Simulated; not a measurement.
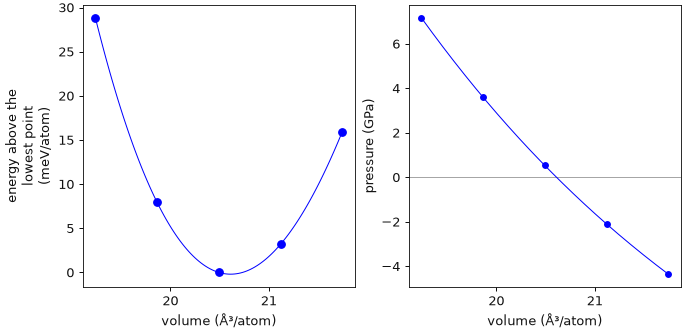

How it was computed, with a development build: equation of state of a cubic crystal from periodic Kohn-Sham density functional theory without spin, third-order Birch-Murnaghan fit to the free energies; pressure corrected for the finite basis. Level: HSE06.

structure type zinc blende; atoms in cell 2; space group number 216; lattice centring face-centred primitive; k mesh 4×4×4; occupation method Fermi–Dirac; occupation width 0.05 eV; wave cutoff 700 eV; datasets hard PAW; density tolerance 1e-10 eV; bands 12; density cutoff ratio 4; search for lower states default; exchange singularity regularized.

Figure. Energy above the lowest point and pressure against volume for AlP, space group F-43m (No. 216) (one of a set of cubic test structures, which need not be the stable phase).

A third-order Birch–Murnaghan fit gives V0 = 20.61 Å³/atom, B0 = 90.6 GPa and B′ = 4.0. The energy above the lowest point is 28.8 meV/atom at volume 19.24 Å³/atom and 16.0 meV/atom at 21.75 Å³/atom; the lowest computed point is at volume 20.49 Å³/atom (0.0 meV/atom). The pressure falls from 7.2 GPa at volume 19.24 Å³/atom to −4.4 GPa at 21.75 Å³/atom, and changes sign near 20.62 Å³/atom.

Note: modest k-mesh, values are not fully converged in k; pseudopotentials made with PBE, not this functional.
